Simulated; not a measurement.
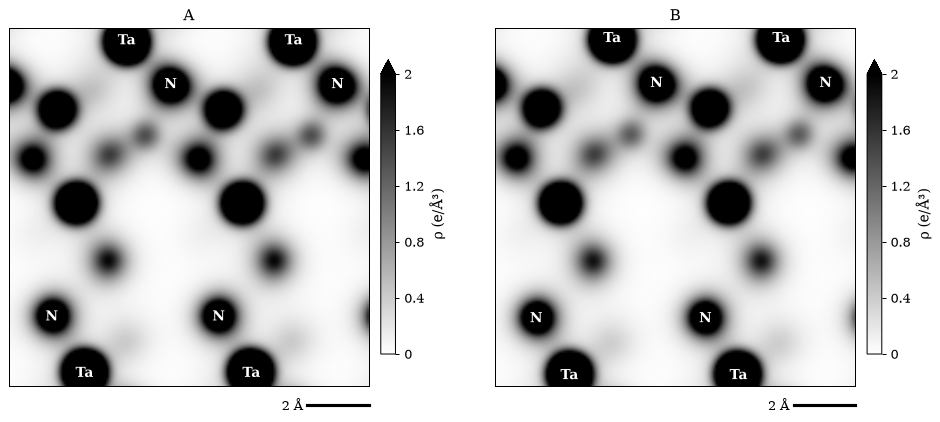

Ta3N5. The valence charge density (pseudo) of two cells that differ in size, on the (011) plane of each (indices in the axes of the calculation cell), at one length scale and on one colour scale; one has 12.5 and the other 13.0 Å³ an atom.

Method: DFT, PBE, plane-wave PAW, default files, scalar-relativistic.

In a PAW calculation such maps are meaningful between the atoms, not at the nuclei.

Which panel shows the smaller cell, and what does the compression change?

Answer. Panel A is the smaller cell, by 4 % in volume. From the larger cell to the smaller, Ta–N goes from 2.06 to 2.03 Å, and the density at its midpoint from 0.83 to 0.89 e/Å³; the pressure goes from 0.1 to 11 GPa.

Time and hardware: of two timed runs behind this (inputs of 16 atoms), the shorter took 38 s of wall time and the longer 41 s, on 4 threads of Arm Neoverse V2. The hosts were shared with other jobs. The program was a development build.
